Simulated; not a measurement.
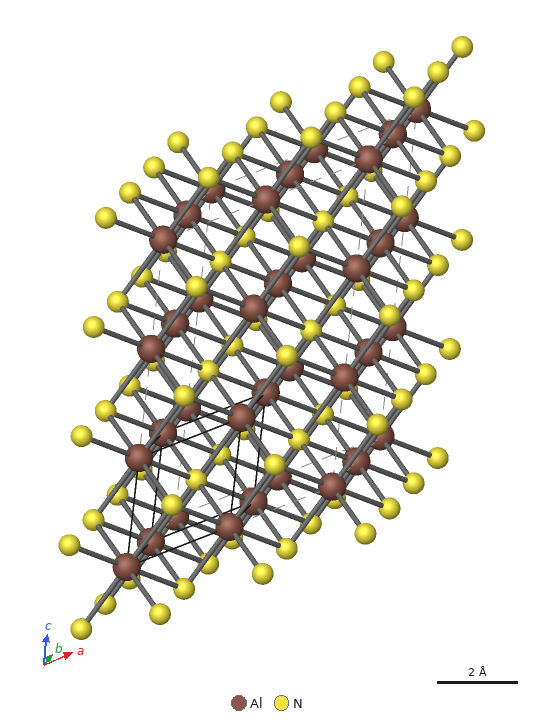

An orthographic ball-and-stick view of the structure, slightly off an axis. The solid frame is a single simulation cell within a 2×2×3 block. Some atoms of the next cells are drawn as well.

Here is the input:
```yaml
crystal:
  lattice:
    - [0.0100943423, 2.0188684513, 2.0188684513]
    - [2.0188684513, 0.0100943423, 2.0188684513]
    - [2.0289627935, 2.0289627935, -1.0e-10]
  atoms:
    - { symbol: Al, position: [0.0, 0.0, 0.0] }
    - { symbol: "N", position: [0.5, 0.5, 0.5] }
kpoints:
  mp_grid: { grid: [8, 8, 8] }
  band_path:
    path:
      - [0.0, 0.0, 0.0]
      - [0.5, 0.0, 0.5]
      - [0.625, 0.25, 0.625]
      - [0.375, 0.375, 0.75]
      - [0.5, 0.5, 0.5]
      - [0.5, 0.25, 0.75]
    npoints: 1
hamiltonian:
  xc: hse06
scf:
  occupations: { method: fixed }
  n_extra_bands: 4
output:
  forces: true
  stress: true
  eigenvalues: true
```

Level of theory and settings: unnamed code, DFT, HSE06, plane waves, PAW, a 420 eV plane-wave basis, k-grid 8×8×8, no spin polarisation.

Q: Is the electronic structure metallic or gapped?

A: An insulator at this level, with a gap of 5.96 eV, indirect; the smallest direct gap is 7.19 eV.

Q: Under what pressure is the structure?

A: The computed pressure is -1.5 GPa (stretched: it would shrink). The stress isn't hydrostatic: its largest component is 3.3 GPa in size.

The cell started as a structure type filled with these elements by a generator (whether the compound takes this form wasn't checked). The cell was then strained or its atoms displaced on purpose. A calculation with the program used it as input.

Time and hardware: the HSE06 single point behind this (2 atoms in its input) took 36 s of wall time on 2 threads (processor not recorded). The program was a development build.
